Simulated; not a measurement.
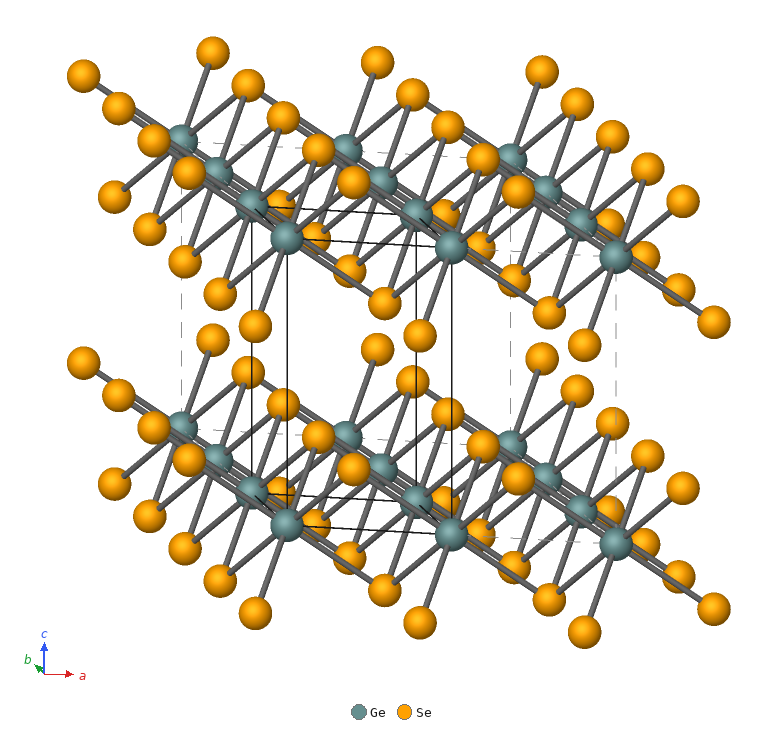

View slightly off an axis, drawn as a ball-and-stick model. One unit cell is drawn solid; the view covers 2×3×1 cells. A few atoms beyond the faces are included.

GeSe₂, a = 3.60 Å, b = 3.54 Å, c = 6.15 Å, α = 90.00°, β = 90.00°, γ = 118.27°.

The numbers come from DFT, r2SCAN, plane waves, PAW, using a cutoff energy of 500 eV, a 12×12×4 grid in reciprocal space, Fermi-Dirac smearing of 0.02 eV, no spin polarisation.

Does it come out as a metal, or with a gap?

Answer. No gap: in this calculation bands cross the Fermi level.

Would the cell expand or shrink if it could?

Answer. The computed pressure is 0.9 GPa (compressed: it would expand). The stress isn't hydrostatic: its largest component is 1.7 GPa in size.

The structure was taken from a structure type filled with these elements by a generator (whether the compound takes this form wasn't checked). The cell was then strained or its atoms displaced on purpose. It went into a calculation with the program.

Cost: the r2SCAN single point behind this (3 atoms in its input) took 34 s on 4 threads of Intel Xeon at 2.5 GHz (Skylake/Cascade Lake), with a peak memory of 0.9 GiB. The host was shared, so the time is rough. The program was a development build.
